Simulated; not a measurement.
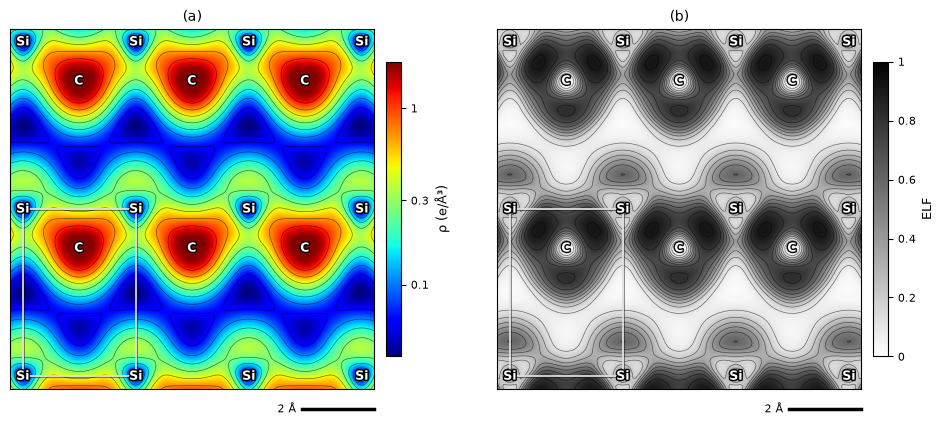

Figure. SiC. (a) valence charge density (pseudo); (b) electron localisation function on the (010) plane of the conventional cell.

Space group Pmmn; a structure generated by program, which may or may not match a known phase.

Level of theory: DFT PBE, scalar-relativistic, plane waves, PAW.

```xyz
12
Lattice="3.1192 0.0000 0.0000 0.0000 9.5196 0.0000 0.0000 0.0000 4.6143" Properties=species:S:1:pos:R:3 pbc="T T T"
Si    0.0000    6.1908    0.4256
Si    1.5596    8.0886    4.1887
Si    0.0000    0.0000    1.8621
Si    1.5596    1.4310    4.1887
Si    0.0000    3.3288    0.4256
Si    1.5596    4.7598    2.7522
C     1.5596    6.1950    3.9536
C     0.0000    8.0844    0.6607
C     1.5596    0.0000    2.9469
C     0.0000    1.4352    0.6607
C     1.5596    3.3246    3.9536
C     0.0000    4.7598    1.6674
```

Q: Describe what can be read from this map.

A: The section cuts through Si and C sites.
Si–C (1.90 Å): ρ is about 0.86 e/Å³ halfway; the ELF peaks at about 0.90 between the atoms; localised, covalent bonding.
Between the atoms the lowest density in this plane is 0.04 e/Å³.

Q: Does the calculation make it a metal, or give it a gap?

A: It is gapped, with a Kohn–Sham gap of 2.1 eV at the computed k-points (the band edges may lie off the mesh, which would make the gap smaller).

Timing: the PBE single point behind this (12 atoms in its input) took 97 s on one thread of Arm Neoverse V2, with a peak memory of 0.86 GiB. The command was `dft run input.yaml --threads 1 --pin off --max-ram 2560MiB --backend cpu --events-out ev --progress --plain --runs-dir out`. The host was shared, so the time is rough. The program was a development build.
